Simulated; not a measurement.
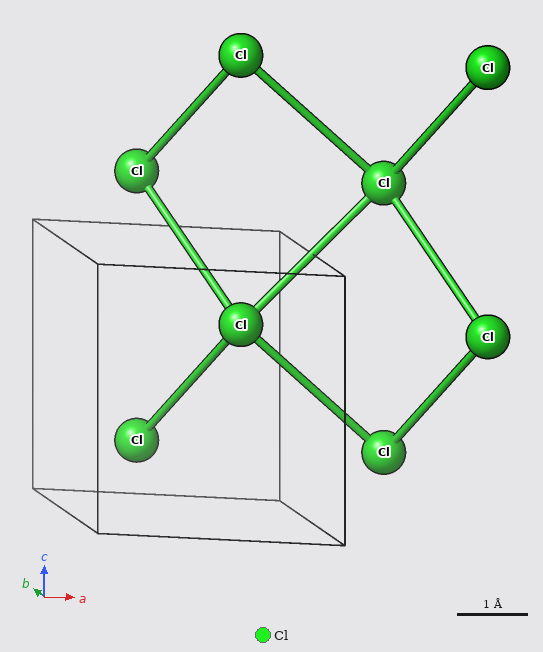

The starting point is a crystal of Cl (a generated structure, set up in P6_3/mmc). A ball-and-stick model of the cell of the calculation, repeated 2 × 1 × 2 with one cell outlined, seen slightly off an axis.

Computed with DFT, PBE, all-electron PAW with datasets made for the crystal, scalar-relativistic. (plane-wave cutoff 200 eV; k-point mesh 19 × 19 × 10; occupations fermi dirac; smearing width 0.03 eV; no spin polarisation)

The variant: All lengths are scaled by −1.4 % (volume −4.0 %), the atoms keeping their fractional coordinates. No relaxation follows.

Predict the response.

Near-neighbour distances before and after: Cl–Cl 2.887 → 2.848 Å. The space group stays P6_3/mmc (No. 194). It costs 3.9 meV per atom. The pressure goes from 0.0 to 1.5 GPa. The principal stresses (compression positive) are 2.0 GPa along c and 1.2 GPa across it. All forces vanish by symmetry.

The changed structure in the same view:

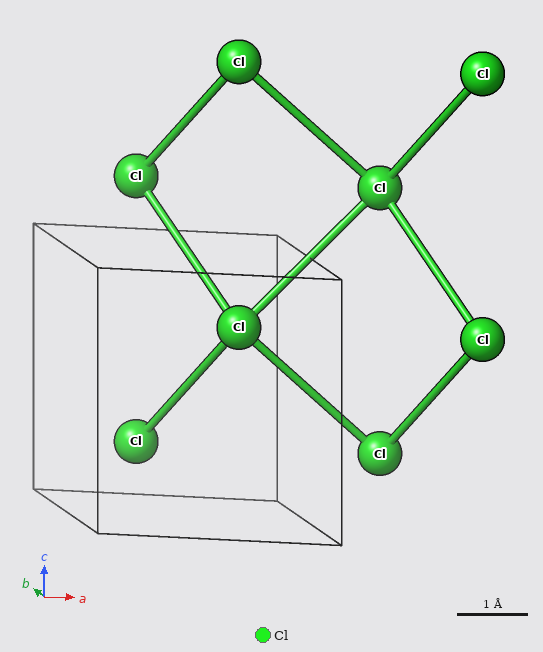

Of two timed runs behind this (inputs of 2 atoms), the shorter took 19 s of wall time and the longer 21 s, on one thread (processor not recorded). Launch command: `dft run input.yaml --threads 1 --pin off --max-ram 2048MiB --backend cpu --events-out ev --progress --plain --runs-dir out`. The program was a development build.
